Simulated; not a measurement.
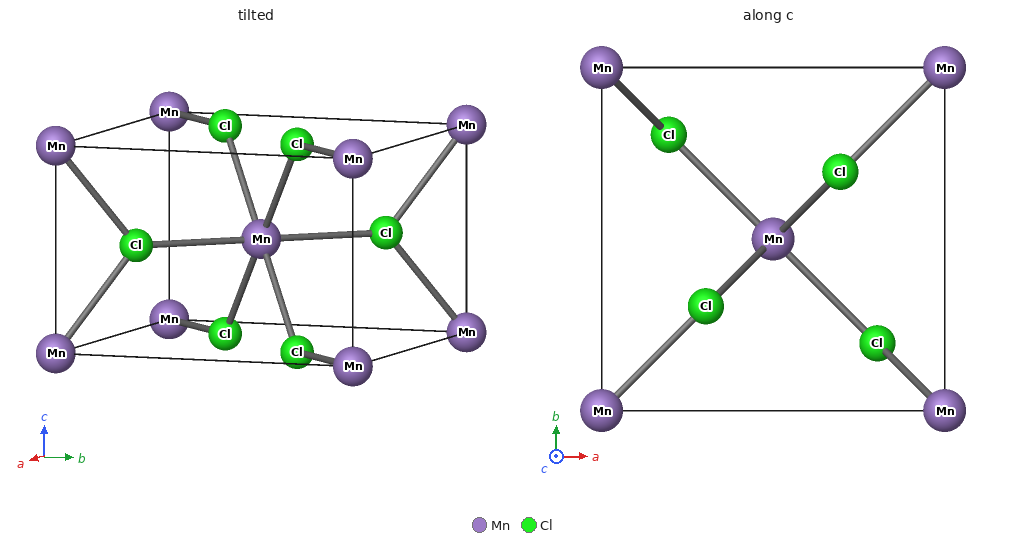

Drawn in the ball-and-stick manner and seen slightly off an axis and along the c axis. The edges of the conventional unit cell are marked. Cell: a = 6.12 Å, b = 6.12 Å, c = 4.02 Å, α = 90.00°, β = 90.00°, γ = 90.00°.

Provenance: a generated cell, made by putting these elements into a known structure type (the compound may or may not exist in this form); not relaxed. A calculation with the program used it as input.

Describe the arrangement of the atoms.

Composition: MnCl₂. Its lattice is primitive tetragonal, its space group P4_2/mnm (No. 136). The structure type is rutile. There are 6 atoms in the cell: 2 Mn, 4 Cl. The coordination shell of Mn holds six Cl in a distorted octahedral arrangement at about 2.6 Å. The neighbours of Cl are three Mn at about 2.6 Å. The bonds build a three-dimensional framework.

The numbers come from DFT, PAW plane waves, r2SCAN, using a 500 eV plane-wave basis, a 4×4×6 k-point mesh, Gaussian smearing of 0.019 eV, collinear spins.

Which atoms carry magnetic moments in this run, and how do they order?

The state reached is antiferromagnetic. Sizes: Mn 4.5 μB; net moment 0.0 μB in the run's cell of 6 atoms.

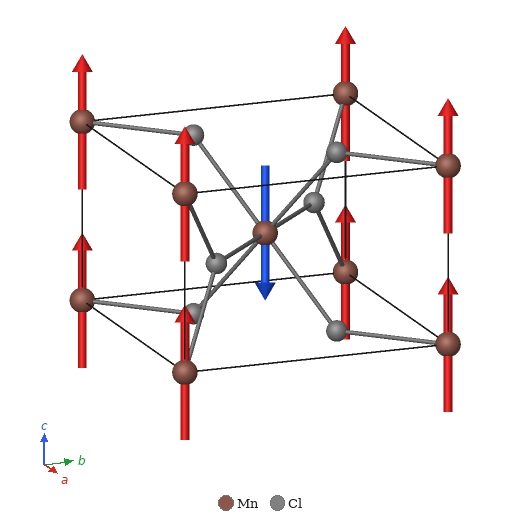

Site moments above 0.25 μB as arrows, small induced ones on non-metal atoms left out (red along the largest or up, blue against, purple across). The run's cell of 6 atoms is drawn.

Is the electronic structure metallic or gapped?

An insulator at this level, with a gap of 3.41 eV on the k-mesh.

Predict the Bader charges.

Mn +1.46 e; Cl -0.73 e.

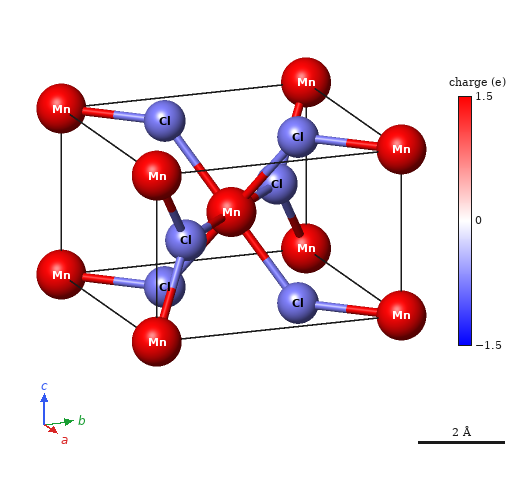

The atoms coloured by those charges. The run's cell of 6 atoms is drawn.

Are forces and stress small enough to call this relaxed?

No. The largest force is 0.08 eV/Å, on Cl. The pressure is -4.7 GPa, so the cell would contract.

Cost: the run behind this (6 atoms in its input) took 2.5 min of wall time on one thread (processor not recorded). The program was a development build.
